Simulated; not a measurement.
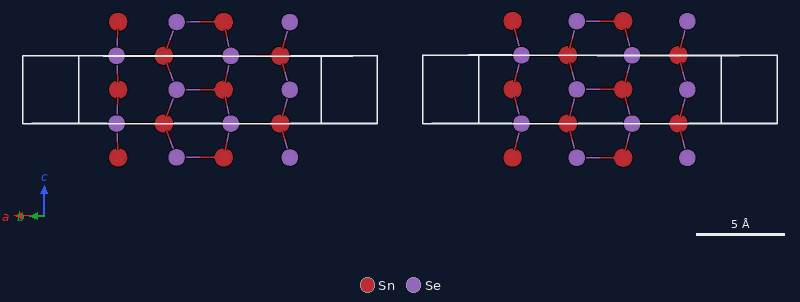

Two geometries of a wire of composition SnSe, drawn at one scale. One is the start of a relaxation, the other its converged end. Style: ball-and-stick. Shown: the cell of the calculation, with the vacuum cut short, from a free direction.

Computed with DFT PBE, scalar-relativistic, plane waves, PAW. (plane-wave cutoff 420 eV; k-point mesh 1 × 1 × 14; occupations gaussian; smearing width 0.05 eV; collinear spin; cell relaxed at fixed a, b, alpha, beta, gamma; force threshold 0.02 eV/Å; at most 45 steps)

> Which geometry has the lower energy?

The left one is the relaxed one. Case: zigzag ribbon, 4 formula units a period, edge spins parallel. After 6 accepted moves (7 points after the start) the energy has fallen by 0.295 eV per cell of the calculation. Largest force component: 0.85 eV/Å at the start, 0.016 eV/Å at the end. The SCF was repeated once at an unchanged geometry on a basis and grid sized afresh for the cell, which shifted the energy by 0.3 meV per cell of the calculation at most. A Sn atom moves most relative to the centre of the atoms: 0.36 Å. By element the largest moves are Sn 0.36 Å, Se 0.34 Å. Along the periodic axis the drawn cell goes c 3.914 → 3.881 Å (−0.8 %). Some distances before and after: Se–Sn 2.743 → 2.613 Å, Se–Sn 2.743 → 2.861 Å, Se–Sn 2.743 → 2.811 Å, Se–Sn 2.743 → 2.695 Å. Among the angles between lasting bonds that change: Sn–Se–Sn 91.0° → 76.0°, Se–Sn–Se 91.0° → 98.2°, Se–Sn–Se 91.0° → 95.9°. Cost: 6.1 min on 4 threads of Intel(R) Xeon(R) Platinum 8488C (Sapphire Rapids), with other jobs on the host, peak memory 2.1 GiB.

Limits of the set-up: the k-point mesh may be coarse for a cell with partly filled bands.
